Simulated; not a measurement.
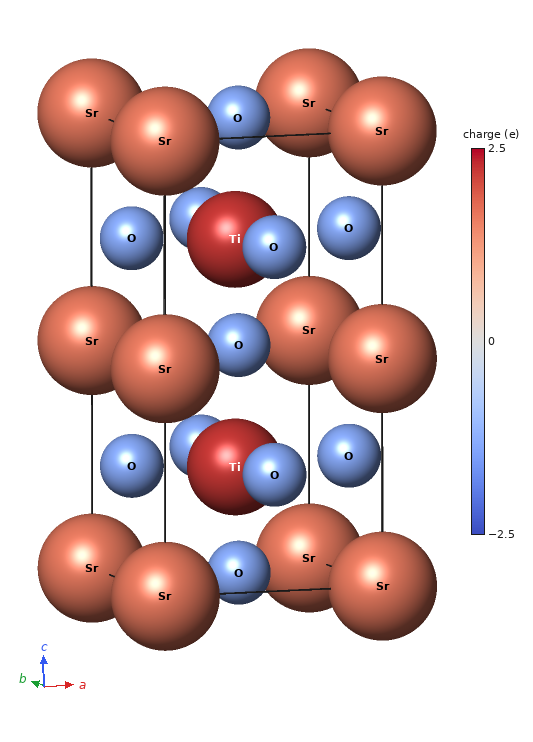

A spheres-only rendering, viewed slightly off an axis. The wireframe shows the simulation cell. The atoms of this SrTiO$_{3}$ cell are coloured by their Bader charge.

Method used: unnamed code, DFT, PAW plane waves, PBE. It ran with wavefunction cutoff 420 eV, a 6×6×3 grid in reciprocal space, Methfessel-Paxton smearing of 0.023 eV, no spin polarisation.

**Give the charges by element.**

Most positive: Ti; most negative: O. Charges: about Sr +1.6 e; Ti +2.2 e; O -1.3 e.

Note that this is a generated cell, made by putting these elements into a known structure type (the compound may or may not exist in this form), and that it hasn't been relaxed. It was the input of a calculation with the program.

Time and hardware: the run behind this (10 atoms in its input) needed 1.9 min on one thread (processor not recorded). The program was a development build.
